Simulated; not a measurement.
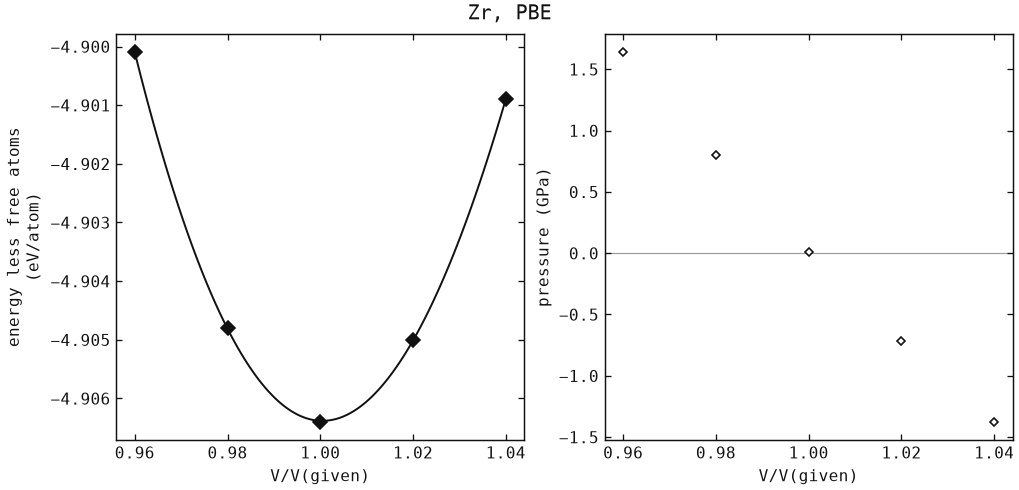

The plot gives the computed energy less free atoms and pressure against V/V(given) for Zr, space group Fd-3m (No. 227).

The given structure:
```yaml
crystal:
  lattice:
    - [0.00000, 3.13865, 3.13865]
    - [3.13865, 0.00000, 3.13865]
    - [3.13865, 3.13865, 0.00000]
  atoms:
    - { symbol: Zr, position: [0.00000, 0.00000, 0.00000] }
    - { symbol: Zr, position: [0.25000, 0.25000, 0.25000] }
```

Method: periodic Kohn-Sham DFT of a crystal at fixed atoms, scaled to the stated factor times the given cell; pressure positive in compression, energy less spherical unpolarised free atoms. Level: PBE.

```csv
setting,value
method,all-electron LAPW
relativity,scalar
k mesh,10×10×10
occupations,Fermi–Dirac
smearing width,0.05 eV
basis error target,0.25 (meV/atom)
nucleus,Gaussian
```

V(given) is 30.92 Å³/atom.

How stiff is the solid, and where is its volume at rest?

Answer. A third-order Birch–Murnaghan fit gives V0 = 30.93 Å³/atom, B0 = 38 GPa.

Read off the course of the pressure.

Answer. It falls from 1.639 GPa at V/V(given) 0.96 to −1.376 GPa at 1.04, and changes sign near 1.00.

Timing: 5 timed runs behind this (inputs of 2 atoms) took 35 to 61 s of wall time each (median 35 s), on one thread (processor not recorded). The program was a development build.
